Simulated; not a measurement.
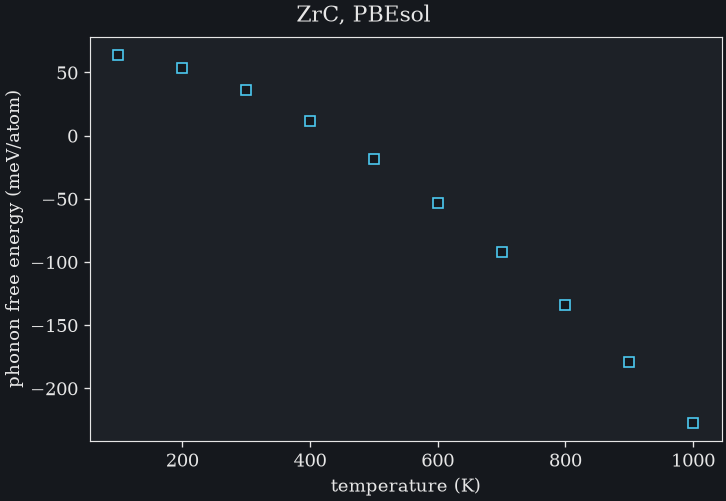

The figure shows the phonon free energy against temperature for ZrC, space group F-43m (No. 216) (cell built by us, not taken from a database).

Starting cell:
```
Zr C
1.0
     0.00000    2.52280    2.52280
     2.52280    0.00000    2.52280
     2.52280    2.52280    0.00000
Zr C
1 1
Cartesian
  0.0000 0.0000 0.0000
  1.2614 1.2614 1.2614
```

Calculation: plane-wave density functional theory, PAW datasets, Gaussian smearing 0.05 eV: harmonic lattice thermodynamics at fixed volume from displacements in the supercell given; kB is Boltzmann's constant. Level: PBEsol, no spin polarisation.

- PAW set: soft_2
- wave cutoff: 420 eV
- symmetry use: detected
- k mesh of unit cell: 9×9×9
- supercell: (3, 3, 3)

From this curve and the settings, what does the calculation give for the phonon entropy and phonon heat capacity at the same points?

The phonon entropy rises from 0.676 kB/atom at temperature 100 K to 5.721 kB/atom at 1000 K. The phonon heat capacity rises from 1.001 kB/atom at temperature 100 K to 2.917 kB/atom at 1000 K.

```json
{"temperature (K)": "100", "phonon entropy (kB/atom)": "0.676", "phonon heat capacity (kB/atom)": "1.001"}
{"temperature (K)": "200", "phonon entropy (kB/atom)": "1.638", "phonon heat capacity (kB/atom)": "1.814"}
{"temperature (K)": "300", "phonon entropy (kB/atom)": "2.475", "phonon heat capacity (kB/atom)": "2.296"}
{"temperature (K)": "400", "phonon entropy (kB/atom)": "3.174", "phonon heat capacity (kB/atom)": "2.552"}
{"temperature (K)": "500", "phonon entropy (kB/atom)": "3.761", "phonon heat capacity (kB/atom)": "2.695"}
{"temperature (K)": "600", "phonon entropy (kB/atom)": "4.260", "phonon heat capacity (kB/atom)": "2.781"}
{"temperature (K)": "700", "phonon entropy (kB/atom)": "4.693", "phonon heat capacity (kB/atom)": "2.835"}
{"temperature (K)": "800", "phonon entropy (kB/atom)": "5.075", "phonon heat capacity (kB/atom)": "2.872"}
{"temperature (K)": "900", "phonon entropy (kB/atom)": "5.414", "phonon heat capacity (kB/atom)": "2.898"}
{"temperature (K)": "1000", "phonon entropy (kB/atom)": "5.721", "phonon heat capacity (kB/atom)": "2.917"}
```

Run time: the PBEsol phonon run behind this took 2.9 min of wall time on 4 threads of Arm Neoverse V1, with a peak memory of 4.7 GiB. Command: `dft run input.yaml --threads 4 --pin off --max-ram 8192MiB --backend cpu --events-out ev --progress --plain --runs-dir out`. The host was shared, and the program was a development build.
